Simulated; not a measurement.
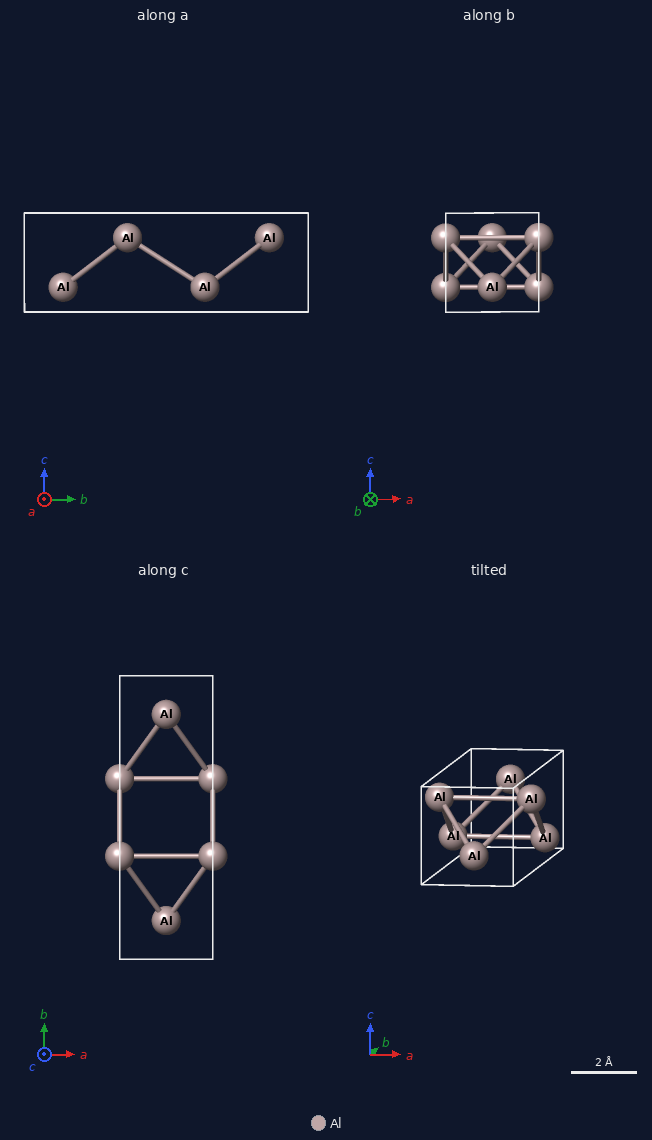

Crystal structure, ball-and-stick style, seen along the a axis, along the b axis, along the c axis and slightly off an axis. The drawn cell (a repeat of the simulation cell) is outlined; an atom on or near a face, edge or corner is repeated at each equivalent position.

Lattice parameters: a = 2.8914 Å, b = 8.7952 Å, c = 3.0711 Å, α = 90.000°, β = 89.709°, γ = 90.000°.

Convert the drawing into a CIF in P1 with every atom of the cell, with free fractional coordinates to two decimals.

Answer.
```cif
data_structure
_symmetry_space_group_name_H-M 'P 1'
_symmetry_Int_Tables_number 1
_cell_length_a 2.8914
_cell_length_b 8.7952
_cell_length_c 3.0711
_cell_angle_alpha 90.000
_cell_angle_beta 89.709
_cell_angle_gamma 90.000
_cell_volume 78.10
loop_
_atom_site_label
_atom_site_type_symbol
_atom_site_fract_x
_atom_site_fract_y
_atom_site_fract_z
_atom_site_occupancy
Al1 Al 0.50 0.14 0.25 1
Al2 Al 0.00 0.64 0.25 1
Al3 Al 0.50 0.86 0.75 1
Al4 Al 0.00 0.36 0.75 1
```

The starting point was a structure type filled with this element by a generator (whether the element takes this form wasn't checked). Earlier steps of the study may have refined or changed the cell and positions. The program was used for an electronic-structure calculation on it.

Run time: the BLYP equation of state behind this (2 atoms in its input) took 3.5 s of wall time on 2 threads of AMD EPYC 9R45 (Zen 5). The host was shared with other jobs. The program was a development build.
